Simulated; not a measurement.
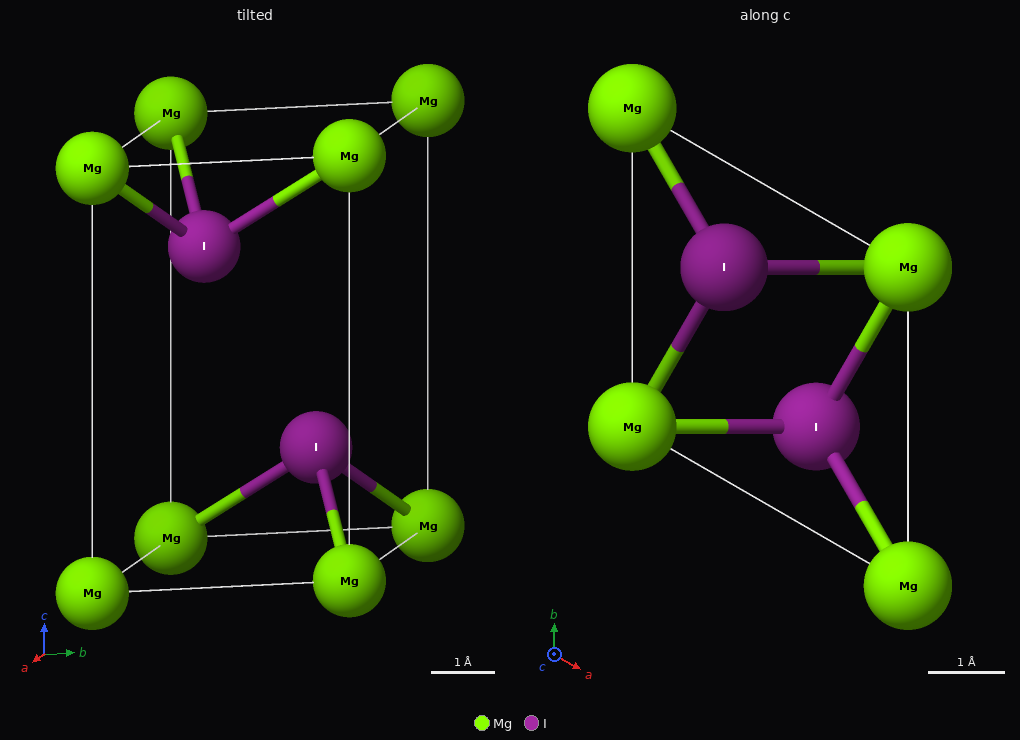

This ball-and-stick model is shown slightly off an axis and along the c axis. The parallelepiped is the conventional unit cell.

MgI2, cadmium iodide (CdI₂, 1T) type, space group P-3m1 (No. 164), a = 4.220 Å, b = 4.220 Å, c = 6.976 Å, α = 90.00°, β = 90.00°, γ = 120.00°. It derives from a structure type filled with these elements by a generator (whether the compound takes this form wasn't checked). The cell was then strained or its atoms displaced on purpose. A calculation with the program used it as input.

This one geometry was computed with an electronic-structure code (DFT, plane waves, PAW) at three levels of theory: HSE06, r2SCAN and PBE.

How does the band gap change with the level of theory?

Answer. PBE: a gap of 3.48 eV, indirect; r2SCAN: a gap of 4.10 eV, indirect; HSE06: a gap of 4.44 eV, indirect.

Collect the results in a table.

Answer.
| level | cutoff (eV) | k-mesh of the run's cell | gap (eV) | pressure (GPa) |
| --- | --- | --- | --- | --- |
| HSE06 | 420 | 6×6×4 | 4.44 | -0.3 |
| r2SCAN | 500 | 12×12×4 | 4.10 | -0.2 |
| PBE | 420 | 12×12×4 | 3.48 | 0.3 |

Gaps are taken on the k-mesh, the band path or extra points of each run.

Wall times with 3 atoms in the input: PBE single point, 3.3 s; r2SCAN single point, 8 s; HSE06 single point, 69 s. They ran on 4 threads of Arm Neoverse V2. Launch command: `dft run input.yaml --threads 4 --pin off --max-ram 4608MiB --backend cpu --events-out ev --progress --plain --runs-dir out`. Each time covers all that its run computed. The hosts were shared, and the program was a development build.
